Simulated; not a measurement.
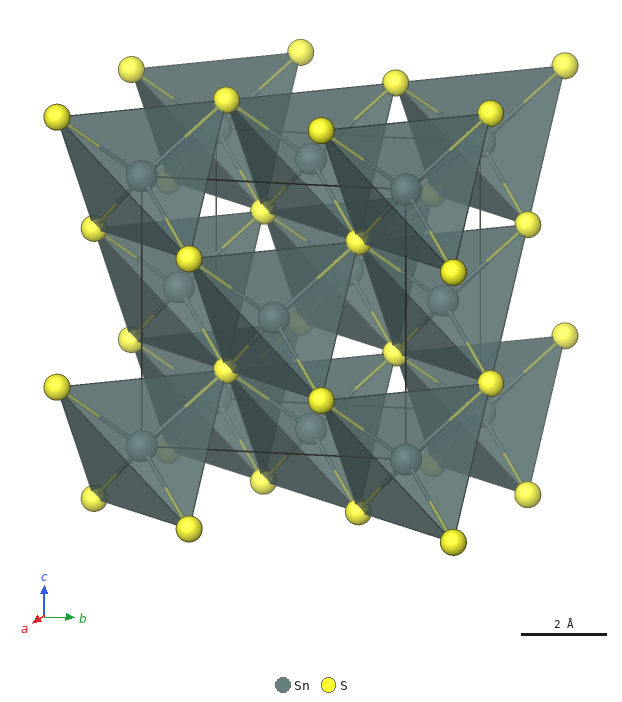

*The input geometry (polyhedral view of the cell 4 times as large as that of the calculation, set on its symmetry axes, seen slightly off an axis; polyhedra are completed across the faces of the cell). An atom can appear more than once, as a periodic image.*

# Run report: SnS, Wannier-function calculation

- system: SnS (F-43m, 2 atoms in the cell)
- method: maximally localised Wannier functions of PBE bands, plane waves, PAW, no spin polarisation

The structure was built on a prototype by a generator. The geometry comes from this level: r2SCAN. It belongs to a series of runs on one base structure; here: anion p.

Log
```
scf.n_extra_bands = 6 over 10 filled bands (N_el = 20.0): the run solves 16 bands
Engine: dft, aarch64-unknown-linux-gnu
Pseudopotentials: kind: paw
Pseudopotential: Sn, paw, valence charge 14, recommended cutoff 420 eV (normal), Sn.paw
Pseudopotential: S, paw, valence charge 6, recommended cutoff 420 eV (normal), S.paw
Functional definition: PBE
  parameter kappa = 0.804
  parameter beta = 0.06672455060314922
  exchange = pbe_x(kappa = kappa, mu = beta*pi^2/3)
  correlation = pbe_c(beta = beta)
Crystal: 2 atoms, lattice volume = 68.032 Å³
Basis set: ecut = 420 eV, 1363 PW (Γ)
Bands: 16, of which v1, the nominal top of the filled ones, is band 10 counted from 1 (9 counted from 0)
Symmetry: 24 space group operations
Space group: F-43m (ITA 216), of the structure as read, at distance tolerance 4.1e-5 Å
k-points: 16 of 216 (time reversal used)
Non-local potential: Sn, projectors of the file, l = 0: 2, l = 1: 2, l = 2: 2, l = 3: 2
Non-local potential: S, projectors of the file, l = 0: 2, l = 1: 2, l = 2: 2
PAW form: soft (Blöchl's): semilocal exchange-correlation on the pseudo side does not see the compensation charge
PAW one-centre angular grid: Sn, 590 points (default); XC on 64 Gauss nodes
PAW one-centre angular grid: S, 110 points (default); XC on 64 Gauss nodes
Initial density: superposition of atomic densities (neutral atoms: chi_scale 0, normalization atom), corrected by the library's trained network
Initial wavefunctions: pseudopotential atomic-orbital guess
Functional: x = pbe(κ = 0.804, μ = 0.2195149727645171), c = pbe(β = 0.06672455060314922)
SCF iter   1: F=—  HF=-6926.625980 eV  |F-HF|=—  |Δ(HF+E_count)|=         —  Δρ=2.71e-3  dr2=1.21e-2  ethr=1.77e-3  ⟨swp⟩=6.8  Hψ=1552  notcnv=0
preconditioner: auto → none  [insulator: Δε(μ)=0.277 eV  Ē_g=10.426 eV  σ=0.020 eV  W_gap=1.00  n_scr=14 (ndim 8)  ℏωp=14.2 eV  f_vac=0.095  D(μ)=0.01/eV (n_scr^D=0)  ε∞_Penn≈2.9]
SCF iter   2: F=—  HF=-6926.624622 eV  |F-HF|=—  |Δ(HF+E_count)|=   1.36e-3  Δρ=1.68e-3  dr2=3.01e-3  ethr=6.07e-5  ⟨swp⟩=2.3  Hψ=538  notcnv=0  defer=28
SCF iter   3: F=—  HF=-6926.624280 eV  |F-HF|=—  |Δ(HF+E_count)|=   3.42e-4  Δρ=5.79e-4  dr2=3.45e-4  ethr=1.51e-5  ⟨swp⟩=2.0  Hψ=343  notcnv=0  defer=28
SCF iter   4: F=—  HF=-6926.624823 eV  |F-HF|=—  |Δ(HF+E_count)|=   5.43e-4  Δρ=2.79e-4  dr2=4.45e-5  ethr=1.72e-6  ⟨swp⟩=2.0  Hψ=456  notcnv=0  defer=28
SCF iter   5: F=—  HF=-6926.624809 eV  |F-HF|=—  |Δ(HF+E_count)|=   1.36e-5  Δρ=1.02e-4  dr2=4.08e-6  ethr=2.23e-7  ⟨swp⟩=2.0  Hψ=385  notcnv=0  defer=28
SCF iter   6: F=—  HF=-6926.624810 eV  |F-HF|=—  |Δ(HF+E_count)|=   1.32e-7  Δρ=5.70e-5  dr2=1.47e-6  ethr=2.04e-8  ⟨swp⟩=2.0  Hψ=386  notcnv=0  defer=28
SCF iter   7: F=—  HF=-6926.624809 eV  |F-HF|=—  |Δ(HF+E_count)|=   4.47e-7  Δρ=2.25e-5  dr2=2.29e-7  ethr=7.35e-9  ⟨swp⟩=2.0  Hψ=307  notcnv=0  defer=28
SCF iter   8: F=-6926.624809 eV  HF=-6926.624809 eV  |F-HF|=4.75e-9  |Δ(HF+E_count)|=   8.75e-8  Δρ=3.88e-6  dr2=6.41e-9  ethr=5.00e-10  ⟨swp⟩=6.5  Hψ=897  notcnv=0
SCF 1 converged in 8 iterations: F = -6926.624809 eV  dr2 = 6.41e-9
  greatest PAW one-centre occupation: 0.992 electrons in one spin orbital (limit 2), on the Sn atom at site 0 (counted from 0), in its partial waves of l = 2
```

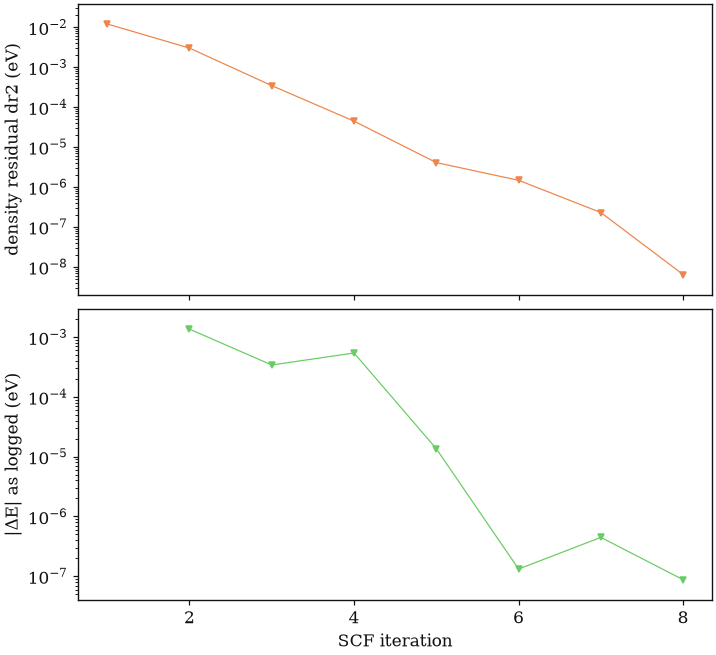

*Convergence of the self-consistent field: density residual dr2 and size of the energy change against the SCF iteration.*

The residual falls at every step.

```
NSCF: frozen V_eff on 62 k-points
NSCF: frozen V_eff on 10 k-points
WARN: eigensolver did not converge in 2 slots of this pass, the one above among them; of largest residual over every band (k=9): 1 band(s) unlocked (lowest unlocked band 15, counted from 0; max residual 4.03e-6 eV among the unlocked bands, 4.03e-6 eV over every band); of lowest unlocked band (k=6): band 15
the Wannier pass solved 10 of the 64 points of its mesh, and has the states at the others by symmetry: states obtained by the crystal's operations at points that were solved too leave a residual of 3.13e-13 eV (read by the count's bands and the next), within 6.67e-6 eV
SCF converged after 8 iterations
Free energy (F): -6926.624809 eV
Harris-Foulkes:  -6926.624809 eV  (|F-HF|=4.75e-9)
Internal energy: -6926.624777 eV  (E = F + TS)
E sigma→0 (E₀):  -6926.624793 eV
Entropy (-TS):   -0.000032 eV (-0.016 meV/atom)
Fermi energy:    5.109554 eV
--- Per-component energies (eV) ---
  E_band       = -169.289276
  E_kinetic    = 290.082872
  E_local      = -1418.883540  (includes V_loc(G=0)·N_el)
  E_nonlocal   = -4.333141
  E_hartree    = 749.650761
  E_xc         = -479.824258
  E_vxc        = -182.934955  (∫ρ·V_xc dr)
  E_paw        = -4731.831584  (= ΣΔE_a)
  E_vpaw       = -352.523852  (= ΣTr[D̂ρ^β])
  E_aug_tail   = 0.000002  (compensation charges beyond the density's cutoff)
  E_ewald      = -1331.485890
  E_smearing   = -0.000032  (= −TS)
  E_closure    = -0.000000  (closes the sum)
  Σ components = -6926.624809   (vs F -6926.624809, Δ=0.00e0)
--- Band table (eV; the first three rows and the last of 16) ---
  k-point 0: bands = ["-16.5875", "-16.5875", "-16.5875", "-16.5732", "-16.5732", "-8.0285", "0.1490", "2.6309", "2.6309", "2.6309", "6.8892", "6.8892", "6.8892", "10.5706", "12.8069", "12.8069"]
  k-point 1: bands = ["-16.5885", "-16.5864", "-16.5864", "-16.5730", "-16.5730", "-7.9039", "-0.5393", "2.4904", "2.4904", "2.9785", "6.8557", "7.1387", "7.1387", "11.5273", "12.2021", "12.2021"]
  k-point 2: bands = ["-16.5906", "-16.5845", "-16.5845", "-16.5722", "-16.5722", "-7.6215", "-1.5826", "2.2494", "2.2494", "3.0961", "7.4934", "7.4934", "7.6057", "11.8975", "12.3607", "12.3607"]
  k-point 15: bands = ["-16.5956", "-16.5810", "-16.5780", "-16.5748", "-16.5707", "-7.2462", "-2.2843", "1.2250", "1.2853", "4.9714", "6.1764", "8.2430", "9.4827", "10.4923", "13.1504", "14.2635"]
Wannier search: line search 1 of at most 3000: gauge-dependent spread (as the search counts it) 1.2015484 Å², largest recent change 1.0e-2 Å² and fall left 1.8e-5 Å² against conv_tol 1.0e-8 Å², 0 stops escaped
```

File wannier.spreads.toml
```
omega_i_ang2 = 10.967852425151104
omega_d_ang2 = 0.19613604649370572
omega_od_ang2 = 0.5147454824939046
omega_total_ang2 = 11.678733954138714
least_projectability = 0.36371643172608326
b_vectors_match_mmn = true
n_iter = 27
converged = true
rejected_fitted_steps = 1

[[wannier]]
r = [1.3171726658039857, 1.455748354392003, 1.4557482071147734]
spread = 3.8929109534711266

[[wannier]]
r = [1.7843761124183022, 1.9229535733296488, 1.4557503647631365]
spread = 3.892911423376068

[[wannier]]
r = [1.7843748941484403, 1.455750706377522, 1.9229539011673376]
spread = 3.892911577291514

[[curvature_check]]
after_line_search = 8
omega_tilde_before_ang2 = 1.2015245668138321
krylov_steps = 37
lowest_ritz_value_ang2 = -1.113583742783709
residual_ang2 = 2.8519811552804802e-18
settled = true
first_negative_step = 3
curvature_along_ang2 = -1.1033249950901818
angle_rad = 1.1760253986193283
omega_tilde_after_ang2 = 0.7458358266043321
outcome = "escaped"

[[curvature_check]]
after_line_search = 27
omega_tilde_before_ang2 = 0.7108815289876104
krylov_steps = 21
lowest_ritz_value_ang2 = 0.242900747645809
residual_ang2 = 3.2615856154456697e-9
settled = true
outcome = "no-negative-curvature"
```

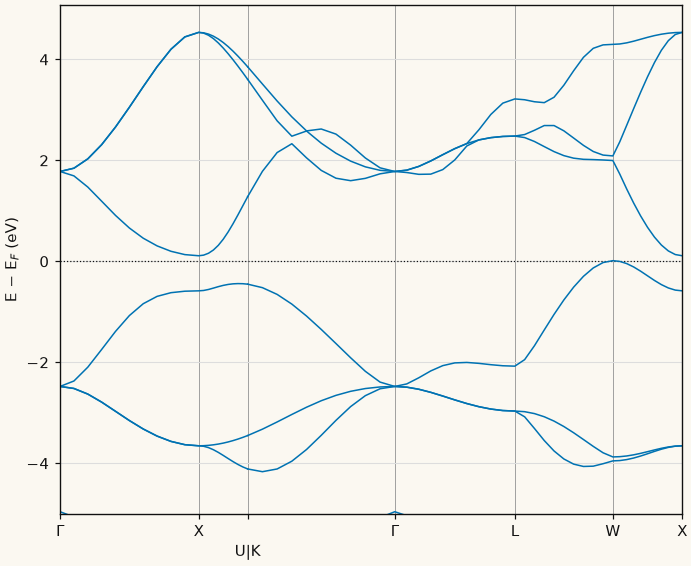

*Band structure along Γ–X–U|K–Γ–L–W–X, with energies from the Fermi level.*

There is a gap of 0.10 eV on this path, indirect, from W to X.

The run was set up as follows.

Input
```yaml
crystal:
  lattice:
    - [0.0, 3.2401255594, 3.2401255594]
    - [3.2401255594, 0.0, 3.2401255594]
    - [3.2401255594, 3.2401255594, 0.0]
  atoms:
    - { symbol: Sn, position: [0.0, 0.0, 0.0] }
    - { symbol: S, position: [0.25, 0.25, 0.25] }
kpoints:
  mp_grid: { grid: [6, 6, 6] }
  band_path:
    path:
      - [[0.0, 0.0, 0.0], [-0.5, -0.5, 2.170166950806e-33], [-0.375, -0.375, 0.25]]
      - [[-0.375, -2.696535542414e-18, 0.375], [0.0, 0.0, 0.0], [-1.133972417306e-17, -1.133972417306e-17, 0.5], [-0.5, -0.25, 0.25], [-0.5, -0.5, 2.170166950806e-33]]
    npoints: 10
hamiltonian:
  xc: pbe
scf:
  occupations: { method: fermi_dirac, width: 0.02 }
  n_extra_bands: 6
output:
  forces: false
  stress: false
  eigenvalues: true
  wannier:
    kmesh: [4, 4, 4]
    projections: [{ species: S, l: p, shell: 3 }]
    minimise: true
    write_hr: true
    conv_tol: 1.0e-08
    max_iter: 3000
```

File wannier.win
```
! dft wannier90 interface
! projections by site (counted from 0) and shell: 1 3P
! states of the run's bands (counted from 1): 8-10
! their least projectability: 0.3637
num_bands = 3
num_wann  = 3
num_iter  = 2000
conv_tol = 1e-8
conv_window = 5
guiding_centres = true
write_hr = true

begin unit_cell_cart
Ang
                      0.0             3.2401255594             3.2401255594
             3.2401255594                      0.0             3.2401255594
             3.2401255594             3.2401255594                      0.0
end unit_cell_cart

begin atoms_frac
Sn                       0.0                      0.0                      0.0
S                       0.25                     0.25                     0.25
end atoms_frac

mp_grid = 4 4 4
```

Command:
```bash
dft run input.yaml --threads 4 --pin off --max-ram 3686MiB --backend cpu --events-out ev --progress --plain --runs-dir out
```

Results in brief

- outcome: converged
- space group (tolerance 0.01 Å): F-43m (216)
- electrons treated: 20
- free energy: −6926.6248 eV
- total spread of the Wannier functions: 11.679 Å²
- Fermi energy: 5.110 eV
- band gap: 0.10 eV
- hardware: 4 threads of Arm Neoverse N1, 98 GiB of memory available, shared host
- wall time: 3.1 s (CPU time 10 s)
- peak memory: 0.32 GiB

Notes

Warnings of the run: the eigensolver left some states unconverged.
